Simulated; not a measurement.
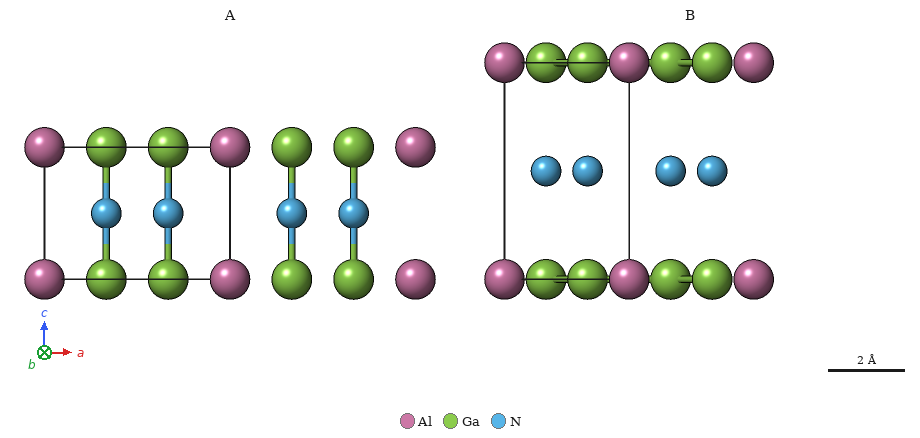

Two geometries of solid AlGa$_{2}$N$_{2}$ (a generated structure, set up in P6/mmm) (coarse preliminary run), drawn at one scale. One is the start of a relaxation, the other its converged end. A ball-and-stick model of the cell of the calculation, repeated 2 × 1 × 1 with one cell outlined, seen along the b axis.

Level of theory: DFT PBE, scalar-relativistic, plane waves, PAW. Settings: plane-wave cutoff 420 eV; k-point mesh 6 × 6 × 4; occupations gaussian; smearing width 0.1 eV; no spin polarisation; cell and atoms relaxed; force threshold 0.04 eV/Å; at most 70 steps.

Q: Which one is relaxed?

A: Structure A is the relaxed one. The energy falls by 8.918 eV per cell of the calculation in 18 accepted moves (21 points after the start). All forces vanish by symmetry, so only the cell relaxes. The pressure goes from 34.17 to 0.12 GPa. The SCF was repeated 3 times at an unchanged geometry on a basis and grid sized afresh for the cell, which shifted the energy by 0.353 eV per cell of the calculation at most. No atom moves by more than 0.005 Å relative to the cell. Cell: a = b 3.796 → 5.651 Å (+48.9 %), c 5.718 → 3.484 Å (−39.1 %). Volume +35.0 %. Some distances before and after: Ga–N 2.859 → 1.742 Å, Ga–Ga 2.191 → 3.262 Å, Al–Ga 2.191 → 3.262 Å. New near contacts form: Ga–N (2.86 → 1.74 Å). Near contacts open: Ga–Ga (2.19 → 3.26 Å). The space group stays P6/mmm (No. 191).

Run time: the PBE cell relaxation behind this (5 atoms in its input) took 68 s on one thread of Intel Xeon Platinum 8375C (Ice Lake), with a peak memory of 0.46 GiB. Launch command: `dft run input.yaml --threads 1 --pin off --max-ram 2048MiB --backend cpu --events-out ev --progress --plain --runs-dir out`. The host was shared with other jobs. The program was a development build.
